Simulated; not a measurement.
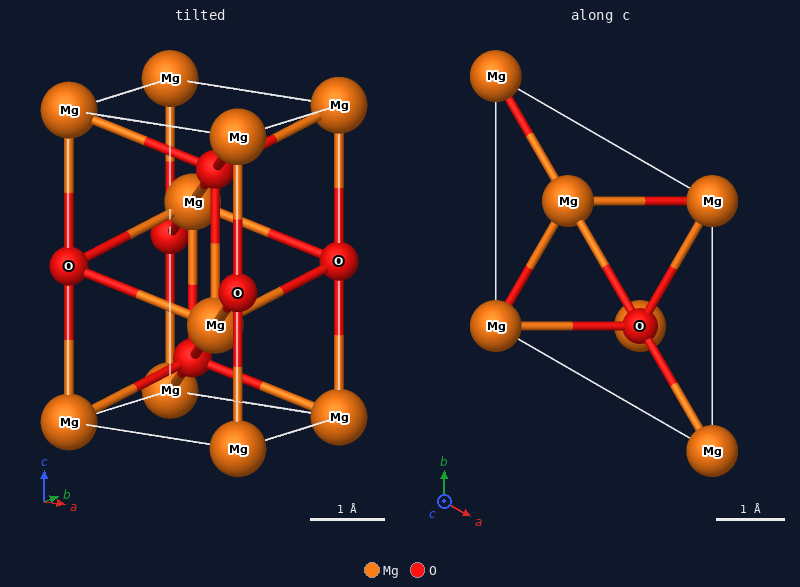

Ball-and-stick drawing of the structure, looking slightly off an axis and along the c axis. The box is the conventional unit cell; atoms on or close to its faces, edges and corners are drawn wherever they repeat.

MgO, space group R-3m (No. 166), a = 3.710 Å, b = 3.710 Å, c = 4.274 Å, α = 90.00°, β = 90.00°, γ = 120.00°. The model was built from a structure type filled with these elements by a generator (whether the compound takes this form wasn't checked). The cell was then strained or its atoms displaced on purpose. It went into a calculation with the program.

This one geometry was computed with an electronic-structure code (DFT, plane waves, PAW) at three levels of theory: PBE, r2SCAN and HSE06. It was relaxed with r2SCAN and then strained.

> Which level gives the highest pressure at this volume, and what does that say about its equilibrium volume?

Highest: PBE (18.0 GPa), which points to the largest equilibrium volume. Lowest, with the smallest volume: HSE06 (10.6 GPa). Levels within 0.5 GPa of each other can't be told apart.

> How does the band gap change with the level of theory?

PBE: a gap of 3.26 eV, indirect; r2SCAN: a gap of 4.14 eV, indirect; HSE06: a gap of 4.89 eV, indirect.

> Collect the results in a table.

| level | cutoff (eV) | k-mesh of the run's cell | gap (eV) | pressure (GPa) |
| --- | --- | --- | --- | --- |
| PBE | 420 | 10×10×10 | 3.26 | 18.0 |
| r2SCAN | 500 | 10×10×10 | 4.14 | 11.5 |
| HSE06 | 420 | 6×6×6 | 4.89 | 10.6 |

Gaps are taken on the k-mesh, the band path or extra points of each run.

Wall times with 2 atoms in the input: PBE single point, 1.4 s; r2SCAN single point, 2.8 s; HSE06 single point, 18 s. They ran on 4 threads (processor not recorded). Launch command: `dft run input.yaml --threads 4 --pin off --max-ram 3686MiB --backend cpu --events-out ev --progress --plain --runs-dir out`. This isn't a like-for-like benchmark. The program was a development build.
